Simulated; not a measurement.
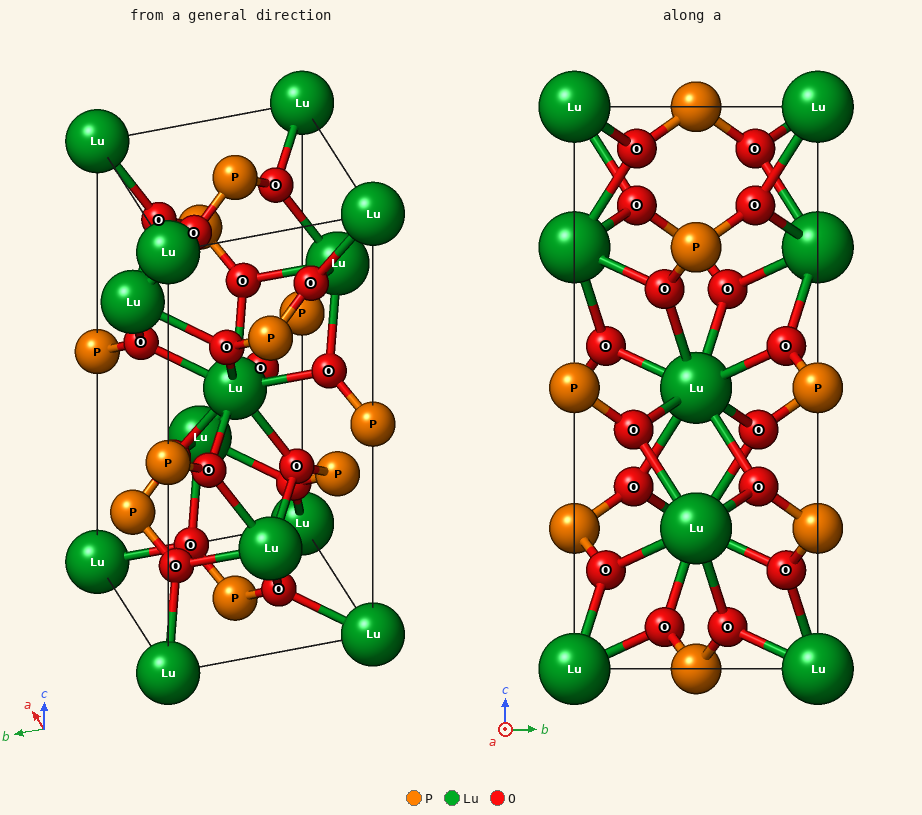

The crystal in a ball-and-stick representation, seen from a general direction and along the a axis. The outline marks the conventional unit cell.

The box has a = 4.763 Å, b = 4.763 Å, c = 11.004 Å, α = 90.00°, β = 90.00°, γ = 90.00°.

Pairs joined by sticks: Lu–O up to 2.89 Å, O–P up to 2.01 Å (cut-off distances).

**What is the formula unit?**

LuPO4. The cell holds 4 Lu, 4 P, 16 O, counting shared atoms by their share.

**Which atoms are bonded to O?**

Two Lu and one P (about 2.3 to 2.4 Å to Lu, 1.5 Å to P).

**Which atoms are bonded to Lu?**

Eight O at about 2.3 to 2.4 Å.

**How do the bonded atoms link up through the crystal?**

The bonds build a three-dimensional framework.

The structure was taken from a structure type known for this compound. Earlier steps of the study may have refined or changed the cell and positions. A calculation with the program used it as input.

Cost: the r2SCAN single point behind this (12 atoms in its input) took 50 s (wall time) on 4 threads of Arm Neoverse V2, with a peak memory of 1.5 GiB. The host was shared with other jobs. The program was a development build.
